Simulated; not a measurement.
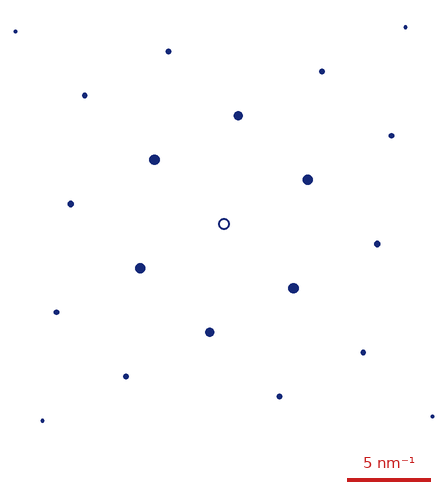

Computed electron diffraction pattern, 200 kV, single scattering only, B = 1 Å².

Phase: C, space group Fm-3m (No. 225), a = 3.036 Å. Structure: the input geometry of an electronic-structure calculation (not necessarily at equilibrium); the starting structure was generated, so it need not be a known form of this composition.

Determine the zone axis from the geometry of the pattern.

Answer. The spots form a centred rectangular net with both shortest vectors at d = 1.75 Å, 70.5° apart. They index as -1 1 -1 and -1 1 1, so the zone axis is [110] (or an equivalent direction of <110>).

Which reflections of this zone are missing, and why?

Answer. The lattice centring (F) removes all reflections that break h + k = 2n, h + l = 2n.

List the strongest reflections.

Answer. Strongest reflections with d > 0.80 Å, one of each family (|F|² from tabulated Gaussian fits of the electron scattering factors, times a small damping for the curvature of the Ewald sphere):

```tsv
hkl	d (Å)	I (strongest = 100)
1 -1 1	1.753	100
0 0 2	1.518	64
2 -2 0	1.073	17
1 -1 3	0.915	8
2 -2 2	0.876	6
```

Time and hardware: the calculation behind this needed 0.94 s of wall time on 2 threads (processor not recorded). The program was a development build.
